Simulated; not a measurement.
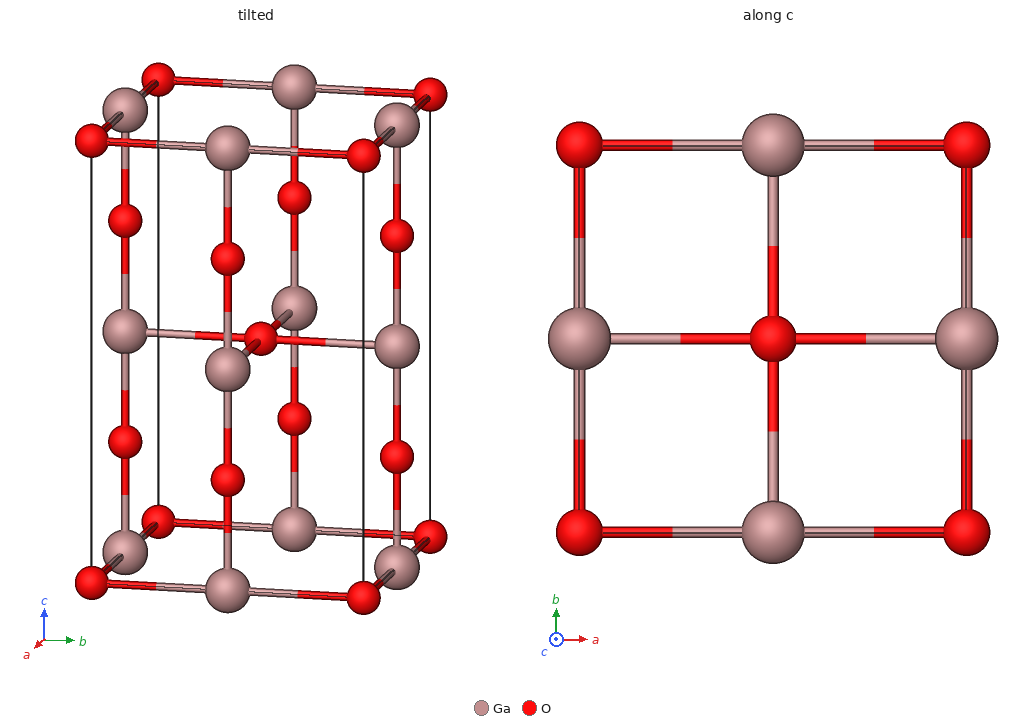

The image is a ball-and-stick drawing of a crystal, viewed slightly off an axis and along the c axis. The wireframe shows the conventional unit cell. Cell: a = 4.34 Å, b = 4.34 Å, c = 7.03 Å, α = 90.00°, β = 90.00°, γ = 90.00°.

Provenance: a random cell made by a generator, so it need not be a real form of the compound. Earlier steps of the study may have refined or changed the cell and positions. It went into a calculation with the program.

Question: Describe the arrangement of the atoms.

Answer: Chemical formula Ga$_{2}$O$_{3}$. The lattice is body-centred tetragonal and the space group I4/mmm (No. 139). Counting shared atoms by their share gives 4 Ga, 6 O, or 10 atoms. Coordination numbers (contacts within bonding distance): Ga 4 and O 2 to 4 (mean 2.7).

Results below were computed with DFT PBE, scalar-relativistic, plane waves, PAW; the settings were wavefunction cutoff 420 eV, k-points about 0.17 Å⁻¹ apart, Gaussian smearing of 0.1 eV, no spin polarisation.

Question: What is the electronic character?

Answer: No gap: in this calculation bands cross the Fermi level.

Question: What net charge does each kind of atom have (Bader)?

Answer: Ga +1.69 e; O -1.13 e.

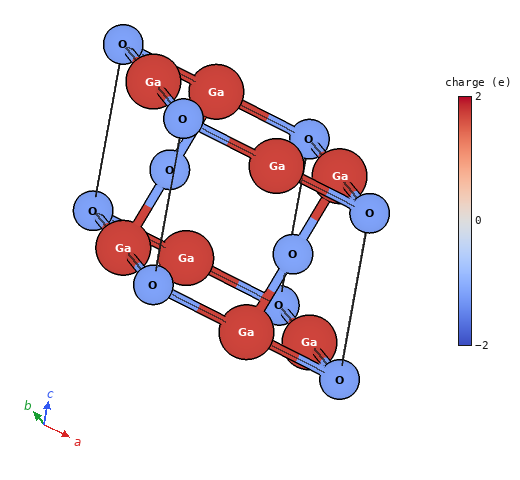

The atoms coloured by those charges. The run's cell of 5 atoms is drawn in a reduced setting, so axes and origin can differ from the first picture.

Question: Is the structure in equilibrium?

Answer: Yes. All forces vanish to within 0.01 eV/Å. The pressure is 0.0 GPa, close to zero.

The PBE single point behind this (5 atoms in its input) took 2.5 min of wall time on one thread of Intel Xeon Platinum 8259CL (Skylake/Cascade Lake), with a peak memory of 0.7 GiB. Launch command: `dft run input.yaml --threads 1 --pin off --max-ram 2560MiB --backend cpu --events-out ev --progress --plain --runs-dir out`. The host was shared, so the time is rough. The program was a development build.
